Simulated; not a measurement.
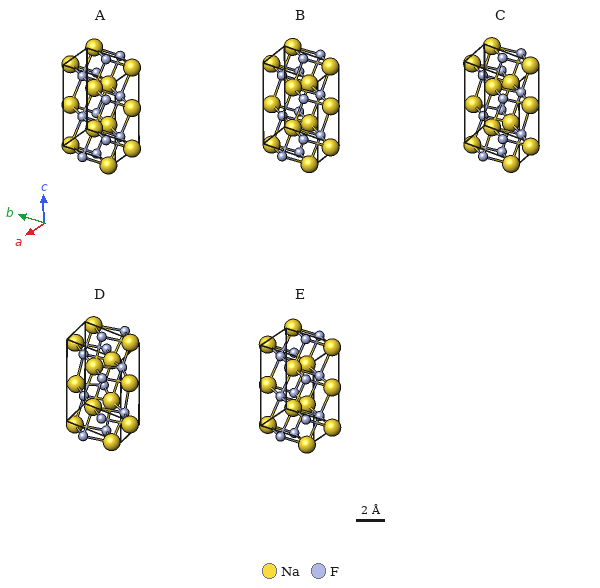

5 geometries from one relaxation of solid NaF (built on the TlCl-63 type type), in shuffled order. The picture is a ball-and-stick view of the cell of the calculation, reduced to other axes, seen from a free direction. Lengths and directions refer to the drawn axes.

Case: shaken.

Theory: DFT, PBEsol, plane waves, PAW. (plane-wave cutoff 420 eV; k-point mesh 6 × 6 × 4; occupations fermi dirac; smearing width 0.05 eV; no spin polarisation; cell and atoms relaxed; force threshold 0.01 eV/Å; at most 120 steps)

> Order the frames from highest to lowest energy.

D, C, B, A, E. They are steps 0, 2, 3, 5, 17, at +1.247 eV per cell of the calculation, +0.652 eV per cell of the calculation, +0.398 eV per cell of the calculation, +0.121 eV per cell of the calculation relative to the last. The atom that moves furthest relative to the cell is an F atom (0.62 Å roughly along [3 −1 −1]). By element the largest moves are F 0.62 Å, Na 0.52 Å. Cell: a 3.069 → 3.273 Å (+6.7 %), b 5.226 → 4.629 Å (−11.4 %), c 6.658 → 6.547 Å (−1.7 %), α 90.3° → 90.0°, β 90.6° → 90.0°, γ 105.8° → 90.0°. Volume −3.5 %. Among the contacts that change: Na–Na 4.614 → 3.273 Å, Na–Na 4.588 → 3.273 Å, Na–Na 4.543 → 3.273 Å, Na–Na 4.497 → 3.273 Å. New near contacts form: F–Na (2.95 → 2.31 Å), F–Na (3.11 → 2.31 Å), F–Na (3.22 → 2.31 Å), F–Na (3.38 → 2.31 Å). Among the angles between lasting bonds that change: Na–F–Na 160.1° → 180.0°, Na–F–Na 161.3° → 180.0°, Na–F–Na 164.1° → 180.0°. The space group (tolerance 0.01 Å) goes from P1 (No. 1) to Fm-3m (No. 225). After 13 accepted moves (17 points after the start) the energy has fallen by 1.247 eV per cell of the calculation. Largest force component: 1.6 eV/Å at the start, under 0.0001 eV/Å at the end. The pressure goes from 2.92 to 0.00 GPa. At 4 points the geometry stayed and the basis and grid were re-selected for the new cell (energy shift of 76.2 meV per cell of the calculation at most each time). Cost: 73 s on 2 threads of AMD EPYC 9R45 96-Core Processor (Zen 5) (shared host), peak memory 0.56 GiB.
